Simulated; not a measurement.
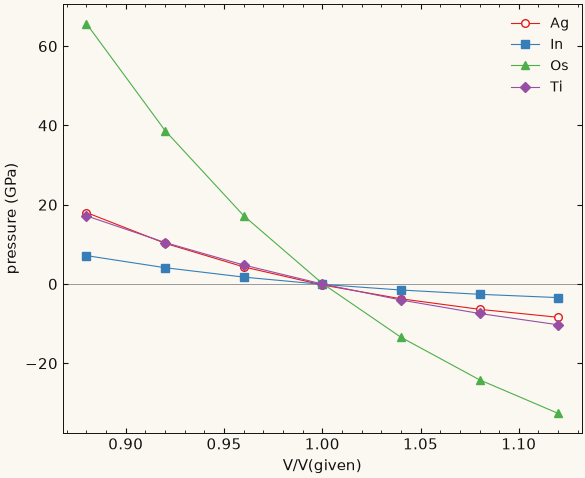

The plot gives the computed pressure against V/V(given), with one curve for each element, for Ag, In, Os and Ti (all in space group Im-3m (No. 229)).

Calculation: plane-wave DFT, scalar-relativistic PAW made under PBE with cores redone for the functional, no dispersion; the given relaxed cell is scaled uniformly, energy at zero smearing counts from the unscaled cell, pressure at the given Fermi-Dirac smearing is positive in compression. Level: r2SCAN, no spin polarisation.

- wave cutoff: 500 eV
- smearing width: 0.1 eV

Settings that differ: Ag: k mesh 15×15×15; In: k mesh 13×13×13; Os: k mesh 16×16×16; Ti: k mesh 15×15×15; V(given) differs: Ag 17.45 Å³/atom, In 26.67 Å³/atom, Os 14.49 Å³/atom, Ti 17.26 Å³/atom.

**Order the curves by fitted bulk modulus, smallest first.**

In 41, Ag 101, Ti 111, Os 381 GPa.

**For Ag: how does the pressure vary with V/V(given)?**

It falls from 18.02 GPa at V/V(given) 0.88 to −8.41 GPa at 1.12, and changes sign near 1.00.

Run times: 28 timed runs behind this (r2SCAN equation of state) took 3.2 to 7.7 s of wall time each (median 5.5 s), on one thread of Intel Xeon Platinum 8259CL (Skylake/Cascade Lake). The hosts were shared, so the times are rough. The program was a development build.
